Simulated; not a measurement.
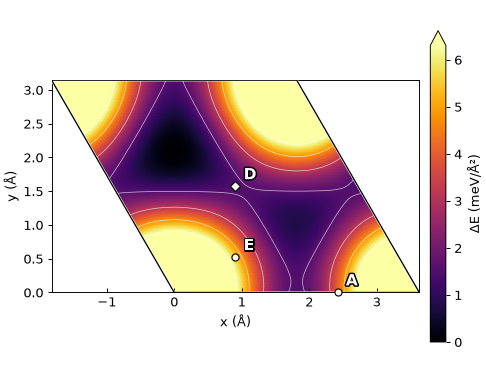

A bilayer of two NbTe₂ sheets of the 1H type, the upper one turned by 180 degrees about the normal (6 atoms in the cell). 
- The upper layer of a bilayer is slid over the lower one; relaxed at each slide: nothing; the origin of the map has Te6 above Te2; the distance between the facing planes is held at 3.48 Å.
- Places are given modulo a cell vector. The map is drawn in real space over the plane of the slide.
- Grid: 6 × 6 points; 10 points were computed and 26 follow by symmetry.
- Energies are in meV/Å², from the lowest grid point.
- At a held distance the lowest stacking need not be the one that binds best once the distance relaxes.
- These are results of DFT PBE+D3(BJ), scalar-relativistic, plane waves, PAW, not measurements. Settings: cutoff 420 eV, k-mesh 9×9×1, gaussian smearing 0.1 eV, no spin polarisation.

Drawn: a smooth colour map with a few white contour lines, the outline of one cell of the plane, one colour for all values above the top of the scale, lettered points. Between grid points the surface is interpolated.

Question: Is E the lowest point of the computed grid?

Answer: No. E lies 5.5 meV/Å² above the lowest grid point, which is at (2/6, 4/6) of the cell vectors.

Question: What kind of point is each of A, D, E: minimum, saddle, maximum or slope?

Answer: A: on a slope; D: saddle point; E: on a slope. (In these two coordinates alone; a stationary point may lie a little off the grid point.)

Cost: the run behind this (6 atoms in its input) needed 2.8 min on one thread of Intel Xeon 6975P-C (Granite Rapids). Launch command: `dft run input.yaml --threads 1 --pin off --max-ram 3072MiB --backend cpu --events-out ev --progress --plain --runs-dir out`. The host was shared with other jobs. The program was a development build.
